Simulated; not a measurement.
System: AgI, space group Fm-3m (No. 225), 2 atoms in the cell, rocksalt type, hydrostatic strain +3.4%.

```cif
data_structure
_symmetry_space_group_name_H-M 'Fm-3m'
_symmetry_Int_Tables_number 225
_cell_length_a 6.3303
_cell_length_b 6.3303
_cell_length_c 6.3303
_cell_angle_alpha 90.000
_cell_angle_beta 90.000
_cell_angle_gamma 90.000
_cell_volume 253.67
loop_
_atom_site_label
_atom_site_type_symbol
_atom_site_symmetry_multiplicity
_atom_site_Wyckoff_symbol
_atom_site_fract_x
_atom_site_fract_y
_atom_site_fract_z
_atom_site_occupancy
Ag1 Ag 4 a 0.00000 0.00000 0.00000 1
I1 I 4 b 0.50000 0.00000 0.00000 1
```

DFT, HSE06, plane waves, PAW, no spin polarisation, 6×6×6 k mesh, 420 eV cutoff.

What does the calculation give for the electronic structure?

There is a gap; over the k points computed it is 2.09 eV (indirect; the smallest direct gap is 3.09 eV). The upper group of valence states starts about 4.6 eV under the valence-band top, with a gap beneath it; it holds about 16 electrons a cell. Within the window shown, the tallest peak of the filled states lies 3.4 eV under the valence-band top, at about 10 states per eV and cell.

Spin-orbit coupling is left out, which matters for I.

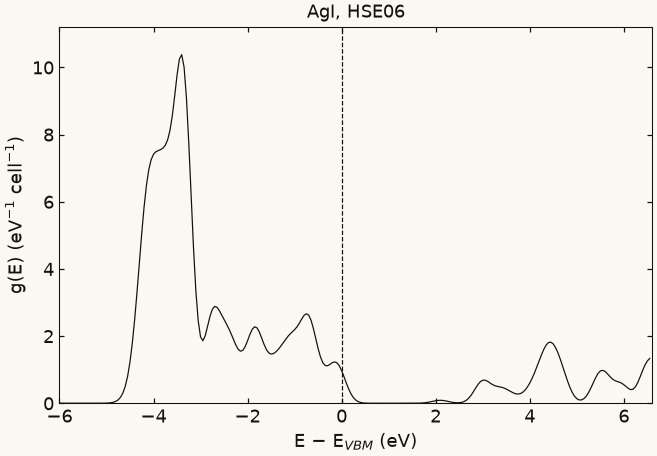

Density of states. Energies are counted from the top of the valence band. The curve is built from the levels of the k mesh with Gaussians 0.4 eV wide, which also blur the band edges.

Run time: the HSE06 single point behind this (2 atoms in its input) took 2.4 min on 4 threads (processor not recorded). Launch command: `dft run input.yaml --threads 4 --pin off --max-ram 3686MiB --backend cpu --events-out ev --progress --plain --runs-dir out`. The program was a development build.
